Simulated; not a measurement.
System: Ti.

Computed with an electronic-structure code: a formula put on the sites of a structure type, uncorrected energy per atom over the elements' standard states (H N O F Cl as gases), plane-wave PAW DFT, cell and atoms relaxed at 0 K and 0 GPa, spin start parallel or as listed, metals to 4 meV/atom. Level: PBEsol, no spin polarisation.

```json
{"setting": "wave cutoff", "value": "420 eV"}
```

The names give the starting types; a cell can relax into another structure.

Predict the energy above the element's standard state of each starting structure type. The cases: black phosphorus type; samarium (9R); dhcp.

The lowest is samarium (9R), at 0.026 eV/atom; the next, dhcp, is 0.019 eV/atom higher. In rising order: samarium (9R) (0.026), dhcp (0.045), black phosphorus type (0.152), in eV/atom. The volume per atom, in Å³, is 16.81 for black phosphorus type, 16.76 for samarium (9R) and 16.81 for dhcp. The final space group number is 69 for black phosphorus type, 166 for samarium (9R) and 194 for dhcp.

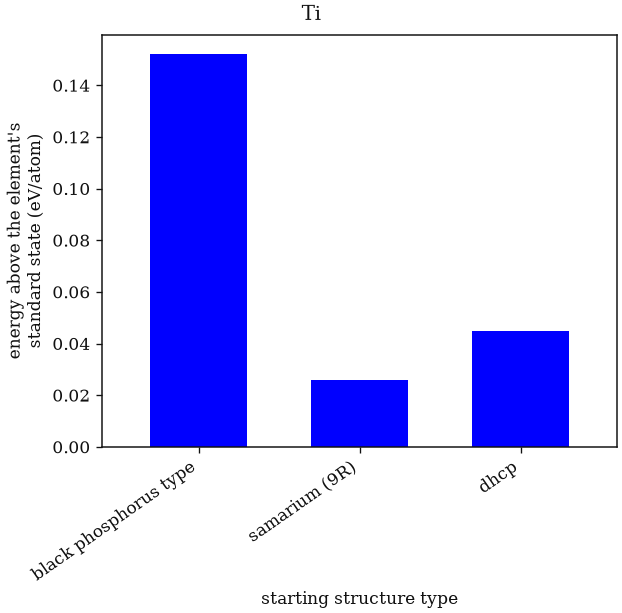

Time and hardware: 3 timed runs behind this (PBEsol cell relaxation; inputs of 2 to 4 atoms) took 38 s to 4.3 min of wall time each, on one thread (processor not recorded). The program was a development build.
